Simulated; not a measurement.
ThGe2, as given below.

```xyz
3
Lattice="4.2749 0.0000 0.0000 -2.1374 3.7022 0.0000 0.0000 0.0000 4.6287" Properties=species:S:1:pos:R:3 pbc="T T T"
Th    0.0000    0.0000    0.0000
Ge    0.0000    2.4681    2.3143
Ge    2.1374    1.2341    2.3143
```

Basis of the simulation: the input geometry of an electronic-structure calculation (not necessarily at equilibrium); the starting structure was generated, so it need not be a known form of this composition.

Q: Predict the first 3 clear peaks of the neutron G(r) with σ = 0.10 Å, and name the atom pairs.

A: 1. 2.47 Å: Ge–Ge at 2.47 Å
2. 3.38 Å: Th–Ge at 3.38 Å
3. 4.27 Å: Ge–Ge at 4.27 Å; Th–Th at 4.27 Å

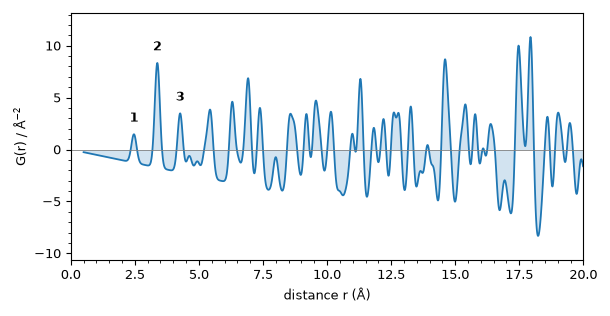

Computed neutron G(r), with each pair weighted by the product of the tabulated coherent neutron scattering lengths (natural isotope mix where the element has one) and a uniform peak width σ = 0.10 Å.

Timing: a run of the PBE single point behind this (3 atoms in its input) took 7.3 s of wall time on 2 threads (processor not recorded). The program was a development build.
